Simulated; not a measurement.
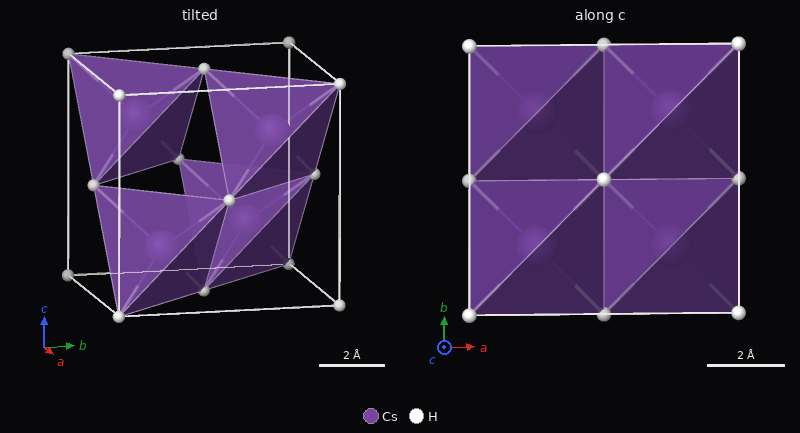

Drawn in the polyhedral manner and seen slightly off an axis and along the c axis. The frame is the drawn cell (a repeat of the simulation cell); atoms at its boundary are shown with their periodic copies.

CsH, a = 7.026 Å, b = 7.026 Å, c = 7.026 Å, α = 89.41°, β = 89.41°, γ = 89.41°. Strictly the space group is R3m (No. 160, within 0.01 Å). It is a distorted form of a face-centred cubic structure, space group F-43m (No. 216) within 0.25 Å: zinc blende (sphalerite type). The model was built from a structure type filled with these elements by a generator (whether the compound takes this form wasn't checked). The cell was then strained or its atoms displaced on purpose. The program was used for an electronic-structure calculation on it.

This one geometry was computed with an electronic-structure code (DFT, plane waves, PAW) at three levels of theory: PBE, r2SCAN and HSE06. It was relaxed with r2SCAN and then strained.

How does the band gap change with the level of theory?

PBE: a gap of 2.88 eV, indirect; r2SCAN: a gap of 3.16 eV, indirect; HSE06: a gap of 3.79 eV, indirect.

Collect the results in a table.

| level | cutoff (eV) | k-mesh of the run's cell | gap (eV) | pressure (GPa) |
| --- | --- | --- | --- | --- |
| PBE | 420 | 6×6×6 | 2.88 | -0.1 |
| r2SCAN | 500 | 6×6×6 | 3.16 | -0.1 |
| HSE06 | 420 | 4×4×4 | 3.79 | -0.1 |

Gaps are taken on the k-mesh, the band path or extra points of each run.

Wall time of the runs with 2 atoms in the input: PBE single point, 2.3 s; r2SCAN single point, 5.6 s; HSE06 single point, 43 s. They ran on 4 threads of Arm Neoverse N1. Launch command: `dft run input.yaml --threads 4 --pin off --max-ram 3686MiB --backend cpu --events-out ev --progress --plain --runs-dir out`. This isn't a like-for-like benchmark. The hosts were shared, so the times are rough. The program was a development build.
